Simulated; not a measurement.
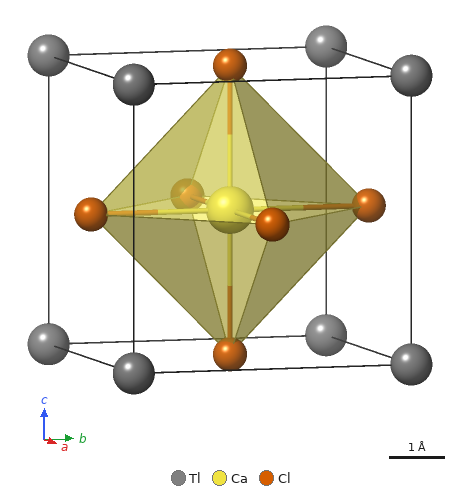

Reference structure: crystalline CaTlCl3 (built on the cubic perovskite type) at its r2SCAN-relaxed geometry. Style: polyhedral. Shown: the cell of the calculation, slightly off an axis.

Computed with an electronic-structure code, DFT, PBE, plane waves, PAW. (plane-wave cutoff 420 eV; k-point mesh 6 × 6 × 6; occupations fermi dirac; smearing width 0.02 eV; no spin polarisation)

The variant: The cell is strained by −5.0 % along c and none across it (volume −5.0 %). The atoms were relaxed with r2SCAN under that strain, and this is a single point on that geometry.

Question: What is the effect?

Answer: The energy rises by 26.8 meV per atom. The pressure goes from 0.9 to 2.8 GPa. The principal stresses (compression positive) are 5.1 GPa along c and 1.6 GPa across it. All forces vanish by symmetry. Near-neighbour distances before and after: Ca–Cl 2.668 → 2.534 to 2.668 Å. The space group (tolerance 0.01 Å) goes from Pm-3m (No. 221) to P4/mmm (No. 123).

Drawn alike, the variant:

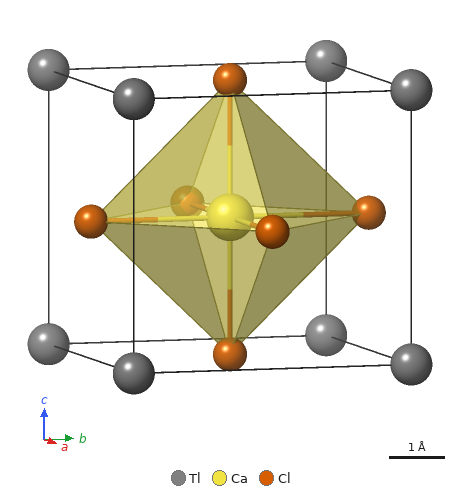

Of two timed runs behind this (PBE single point; inputs of 5 atoms), the shorter took 4 s of wall time and the longer 4.1 s, on 4 threads of Intel Xeon Platinum 8488C (Sapphire Rapids). The hosts were shared with other jobs. The program was a development build.
